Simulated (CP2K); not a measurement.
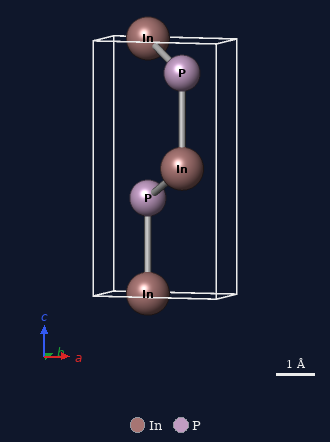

Fig. 1: The input geometry (ball-and-stick view of the cell of the calculation, seen at an oblique angle). Near neighbours in the crystal (not all of them lie inside the picture): In has 4 P at 2.56 Å; P has 4 In at 2.56 Å.

## Run report: InP, single-point calculation

The run: single-point calculation of InP (P6₃mc, 4 atoms in the cell). Method and program: DFT, PBE, Gaussian and plane waves, basis DZVP-MOLOPT-SR-GTH, GTH potentials (CP2K 2026.2).

The structure was built on a prototype by a generator. The geometry comes from this level: r2SCAN.

**Input file**
```
&GLOBAL
 PROJECT run
 RUN_TYPE ENERGY_FORCE
 PRINT_LEVEL LOW
&END GLOBAL
&FORCE_EVAL
 METHOD QS
 STRESS_TENSOR ANALYTICAL
 &DFT
  BASIS_SET_FILE_NAME BASIS_MOLOPT
  POTENTIAL_FILE_NAME GTH_POTENTIALS
  &QS
   EXTRAPOLATION USE_GUESS
  &END QS
  &MGRID
   CUTOFF 350
   REL_CUTOFF 50
  &END MGRID
  &XC
   &XC_FUNCTIONAL PBE
   &END XC_FUNCTIONAL
  &END XC
  &KPOINTS
   SCHEME MONKHORST-PACK 5 5 3
   SYMMETRY F
   FULL_GRID F
  &END KPOINTS
  &SCF
   ADDED_MOS 10
   EPS_SCF 1e-6
   MAX_SCF 80
   &DIAGONALIZATION
   &END DIAGONALIZATION
   &MIXING
    METHOD BROYDEN_MIXING
    ALPHA 0.3
   &END MIXING
   &SMEAR
    METHOD FERMI_DIRAC
    ELECTRONIC_TEMPERATURE [K] 232
   &END SMEAR
   &PRINT
    &ITERATION_INFO
    &END ITERATION_INFO
   &END PRINT
  &END SCF
  &PRINT
   &BAND_STRUCTURE
    FILE_NAME bands.bs
    ADDED_MOS 6
    &KPOINT_SET
     UNITS B_VECTOR
     SPECIAL_POINT 0.00000000 0.00000000 0.00000000
     NPOINTS 0
    &END KPOINT_SET
    &KPOINT_SET
     UNITS B_VECTOR
     SPECIAL_POINT 0.50000000 0.00000000 0.00000000
     NPOINTS 0
    &END KPOINT_SET
    &KPOINT_SET
     UNITS B_VECTOR
     SPECIAL_POINT 0.33333333 0.33333333 0.00000000
     NPOINTS 0
    &END KPOINT_SET
    &KPOINT_SET
     UNITS B_VECTOR
     SPECIAL_POINT 0.00000000 0.00000000 0.50000000
     NPOINTS 0
    &END KPOINT_SET
    &KPOINT_SET
     UNITS B_VECTOR
     SPECIAL_POINT 0.50000000 0.00000000 0.50000000
     NPOINTS 0
    &END KPOINT_SET
    &KPOINT_SET
     UNITS B_VECTOR
     SPECIAL_POINT 0.33333333 0.33333333 0.50000000
     NPOINTS 0
    &END KPOINT_SET
   &END BAND_STRUCTURE
  &END PRINT
 &END DFT
 &SUBSYS
  &CELL
   A 4.17025860 0.00000000 0.00000000
   B -2.08512930 3.61154988 0.00000000
   C 0.00000000 -0.00000000 6.84487967
  &END CELL
  &COORD
   SCALED
   In 0.33333333 0.66666667 0.00024758
   In 0.66666667 0.33333333 0.50024758
   P 0.33333333 0.66666667 0.37475242
   P 0.66666667 0.33333333 0.87475242
  &END COORD
  &KIND In
   BASIS_SET DZVP-MOLOPT-SR-GTH
   POTENTIAL GTH-PBE
  &END KIND
  &KIND P
   BASIS_SET DZVP-MOLOPT-SR-GTH
   POTENTIAL GTH-PBE
  &END KIND
 &END SUBSYS
 &PRINT
  &STRESS_TENSOR
  &END STRESS_TENSOR
  &FORCES
  &END FORCES
 &END PRINT
&END FORCE_EVAL
```

Hardware: 2 threads of Arm Neoverse V2, 24 GiB of memory available, shared host.

Run as:
```bash
cp2k.psmp -i run.inp
```

**The program's output**
```
nxjt8q

 CP2K| version string:                                       CP2K version 2026.2
 CP2K|            -lib tblite libvori libbqb
 CP2K| Input file name                                                   run.inp

 GLOBAL| Force Environment number                                              1
 GLOBAL| Cholesky decomposition library                                ScaLAPACK
 GLOBAL| Direct generalized diagonalization requested                          F
 GLOBAL| Matrix multiplication library                                 ScaLAPACK

 GENERATE|  Preliminary Number of Bonds generated:                             0
 GENERATE|  Achieved consistency in connectivity generation.

 *******************************************************************************
 *******************************************************************************
 **                                                                           **
 **     #####                         ##              ##                      **
 **    ##   ##            ##          ##              ##                      **
 **   ##     ##                       ##            ######                    **
 **   ##     ##  ##   ##  ##   #####  ##  ##   ####   ##    #####    #####    **
 **   ##     ##  ##   ##  ##  ##      ## ##   ##      ##   ##   ##  ##   ##   **
 **   ##  ## ##  ##   ##  ##  ##      ####     ###    ##   ######   ######    **
 **    ##  ###   ##   ##  ##  ##      ## ##      ##   ##   ##       ##        **
 **     #######   #####   ##   #####  ##  ##  ####    ##    #####   ##        **
 **           ##                                                    ##        **
 **                                                                           **
 **                                                ... make the atoms dance   **
 **                                                                           **
 **                      J. Chem. Phys. 152, 194103 (2020)                    **
 **                                                                           **
 *******************************************************************************

 TOTAL NUMBERS AND MAXIMUM NUMBERS

  Total number of            - Atomic kinds:                                   2
                             - Atoms:                                          4
                             - Shell sets:                                     4
                             - Shells:                                        24
                             - Primitive Cartesian functions:                 20
                             - Cartesian basis functions:                     88
                             - Spherical basis functions:                     76

  Maximum angular momentum of- Orbital basis functions:                        3
                             - Local part of the GTH pseudopotential:          0
                             - Non-local part of the GTH pseudopotential:      4

 SCF PARAMETERS         Density guess:                                    ATOMIC
                        --------------------------------------------------------
                        max_scf:                                              80
                        max_scf_history:                                       0
                        max_diis:                                              4
                        --------------------------------------------------------
                        eps_scf:                                        1.00E-06
                        eps_scf_history:                                0.00E+00
                        eps_diis:                                       1.00E-01
                        eps_eigval:                                     1.00E-05
                        --------------------------------------------------------
                        level_shift [a.u.]:                             0.000000
                        added MOs                                        10    0
                        --------------------------------------------------------
                        Mixing method:                            BROYDEN_MIXING
                                                charge density mixing in g-space
                        --------------------------------------------------------
                        Smear method:                                FERMI_DIRAC
                        Electronic temperature [K]:                        232.0
                        Electronic temperature [a.u.]:                  7.35E-04
                        Accuracy threshold:                             1.00E-10
                        --------------------------------------------------------
                        No outer SCF

 Extrapolation method: initial_guess

 Number of electrons:                                                         36
 Number of occupied orbitals:                                                 18
 Number of molecular orbitals:                                                28

 Number of orbital functions:                                                 76
 Number of independent orbital functions:                                     76

 SCF WAVEFUNCTION OPTIMIZATION

  ------------------------------------------------------------------------------
     1 NoMix/Diag. 0.30E+00    0.6     1.43735336      -125.9849056487 -1.26E+02
     2 Broy./Diag. 0.30E+00    0.9     0.09660621      -125.7889437545  1.96E-01
     3 Broy./Diag. 0.30E+00    0.9     0.08495728      -125.8190344100 -3.01E-02
     4 Broy./Diag. 0.30E+00    0.9     0.00906012      -125.8399276021 -2.09E-02
     5 Broy./Diag. 0.30E+00    0.9     0.00137031      -125.8541074075 -1.42E-02
     6 Broy./Diag. 0.30E+00    0.9     0.00040985      -125.8458880844  8.22E-03
     7 Broy./Diag. 0.30E+00    0.9     0.00014709      -125.8407484052  5.14E-03
     8 Broy./Diag. 0.30E+00    0.9     0.00019778      -125.8417962888 -1.05E-03
     9 Broy./Diag. 0.30E+00    0.9     0.00001366      -125.8429083651 -1.11E-03
    10 Broy./Diag. 0.30E+00    0.9     0.00000785      -125.8429730517 -6.47E-05
    11 Broy./Diag. 0.30E+00    0.9     0.00000389      -125.8429867246 -1.37E-05
    12 Broy./Diag. 0.30E+00    0.9     0.00000023      -125.8429878761 -1.15E-06

  *** SCF run converged in    12 steps ***

  Electronic density on regular grids:        -35.9999999954        0.0000000046
  Core density on regular grids:               35.9999999958       -0.0000000042
  Total charge density on r-space grids:        0.0000000004
  Total charge density g-space grids:           0.0000000004

  Overlap energy of the core charge distribution:               0.00000000015198
  Self energy of the core charge distribution:               -212.70368152006679
  Core Hamiltonian energy:                                     63.37364969573120
  Hartree energy:                                              41.75260964928245
  Exchange-correlation energy:                                -18.26556570095310
  Electronic entropic energy:                                  -0.00000000024871
  Fermi energy:                                                 0.18121274713494

  Total energy:                                              -125.84298787610300
  Total energy (extrapolated to T->0):                       -125.84298787597864

 KPOINTS| Band Structure Calculation
 KPOINTS| Number of k-point sets                                               6
 KPOINTS| Number of added MOs/bands                                            6
 KPOINTS| Number of k-points in set    1                                       1
 KPOINTS| In units of b-vector [2pi/Bohr]
 KPOINTS| Special point     1 not specifi     0.000000     0.000000     0.000000
 KPOINTS| Time for k-point line                                            0.006
 KPOINTS| Number of k-points in set    2                                       1
 KPOINTS| In units of b-vector [2pi/Bohr]
 KPOINTS| Special point     1 not specifi     0.500000     0.000000     0.000000
 KPOINTS| Time for k-point line                                            0.006
 KPOINTS| Number of k-points in set    3                                       1
 KPOINTS| In units of b-vector [2pi/Bohr]
 KPOINTS| Special point     1 not specifi     0.333333     0.333333     0.000000
 KPOINTS| Time for k-point line                                            0.006
 KPOINTS| Number of k-points in set    4                                       1
 KPOINTS| In units of b-vector [2pi/Bohr]
 KPOINTS| Special point     1 not specifi     0.000000     0.000000     0.500000
 KPOINTS| Time for k-point line                                            0.006
 KPOINTS| Number of k-points in set    5                                       1
 KPOINTS| In units of b-vector [2pi/Bohr]
 KPOINTS| Special point     1 not specifi     0.500000     0.000000     0.500000
 KPOINTS| Time for k-point line                                            0.006
 KPOINTS| Number of k-points in set    6                                       1
 KPOINTS| In units of b-vector [2pi/Bohr]
 KPOINTS| Special point     1 not specifi     0.333333     0.333333     0.500000
 KPOINTS| Time for k-point line                                            0.006

 ENERGY| Total FORCE_EVAL ( QS ) energy [hartree]           -125.842987054537915

 FORCES| Atomic forces [hartree/bohr]
 FORCES|   Atom     x               y               z               |f|
 FORCES|      1  1.03761309E-08  4.60082299E-08  6.68650744E-05   6.68650911E-05
 FORCES|      2 -1.03760444E-08 -3.12825475E-08  6.61287024E-05   6.61287106E-05
 FORCES|      3  2.89726028E-09  9.64586633E-09 -1.24874482E-04   1.24874482E-04
 FORCES|      4 -2.90509110E-09 -2.43727241E-08 -1.25593079E-04   1.25593081E-04
 FORCES| Sum    -7.74435384E-12 -1.17535087E-12 -1.17473784E-04
 FORCES| Total atomic force                                       1.17473784E-04

 STRESS| Analytical stress tensor [bar]
 STRESS|                        x                   y                   z
 STRESS|      x        2.18651942018E+04   1.77883646355E-01   1.82727992291E-08
 STRESS|      y        1.77883646355E-01   2.18652620440E+04   1.45887926865E-02
 STRESS|      z        1.82727992291E-08   1.45887926865E-02   2.07355206925E+04
 STRESS| 1/3 Trace                                             2.14886589794E+04
 STRESS| Determinant                                           9.91340778121E+12

 STRESS| Eigenvectors and eigenvalues of the analytical stress tensor [bar]
 STRESS|                        1                   2                   3
 STRESS| Eigenvalues   2.07355206923E+04   2.18650470340E+04   2.18654092120E+04
 STRESS|      x           0.000000002017      0.770492471823      0.637449096684
 STRESS|      y          -0.000012913392     -0.637449096631      0.770492471759
 STRESS|      z           0.999999999917     -0.000008233184      0.000009948386
```

**Key numbers**

- outcome: converged
- space group (tolerance 0.01 Å): P6₃mc (186)
- electrons treated: 36
- free energy: −3424.3621 eV
- band gap: 0.60 eV
- pressure: 2.15 GPa
- largest force (length of the vector): 0.006 eV/Å
- wall time: 15 s (CPU time 26 s)
- peak memory: 0.32 GiB
